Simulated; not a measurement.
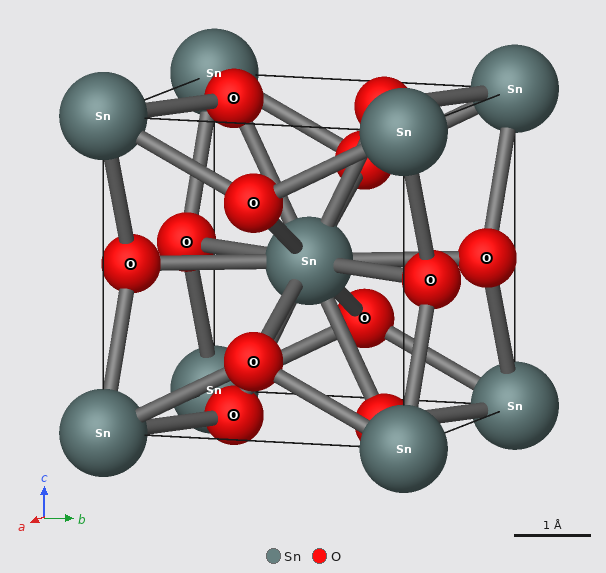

A ball-and-stick rendering, viewed slightly off an axis. Atoms at the boundary of the conventional unit cell (the box) are drawn once for each face, edge or corner they touch. Cell: a = 4.22 Å, b = 4.22 Å, c = 4.22 Å, α = 90.00°, β = 90.00°, γ = 90.00°.

Starting structure: a structure type filled with these elements by a generator (whether the compound takes this form wasn't checked). Earlier steps of the study may have refined or changed the cell and positions. It was run through an electronic-structure code as a DFT input.

**What structure is drawn here?**

Chemical formula SnO3. The atoms follow space group Pm-3n (No. 223); the Bravais lattice is primitive cubic. The arrangement is known as Cr₃Si (A15) type. Atoms per cell: 8 (2 Sn, 6 O). The neighbours of Sn are twelve O at about 2.4 Å. Around each O lie four Sn in a distorted tetrahedral arrangement at about 2.4 Å. The bonds build a three-dimensional framework.

Results below were computed with DFT PBE, scalar-relativistic, plane waves, PAW; the settings were a 420 eV plane-wave basis, k-points on a 10×10×10 grid, Gaussian smearing of 0.1 eV, no spin polarisation.

**What is the electronic character?**

No gap: in this calculation bands cross the Fermi level.

**What charge does Bader's analysis assign to each element?**

Sn +2.44 e; O -0.81 e.

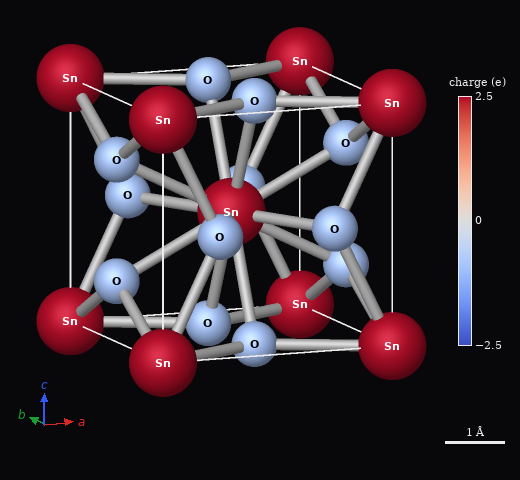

The atoms coloured by those charges. The run's cell of 8 atoms is drawn.

**Can this geometry be taken as optimised?**

Yes. All forces vanish to within 0.01 eV/Å. The pressure is 0.0 GPa, close to zero.

The PBE single point behind this (8 atoms in its input) took 63 s of wall time on one thread of Intel Xeon Platinum 8375C (Ice Lake), with a peak memory of 0.55 GiB. The command was `dft run input.yaml --threads 1 --pin off --max-ram 2560MiB --backend cpu --events-out ev --progress --plain --runs-dir out`. The host was shared, and the program was a development build.
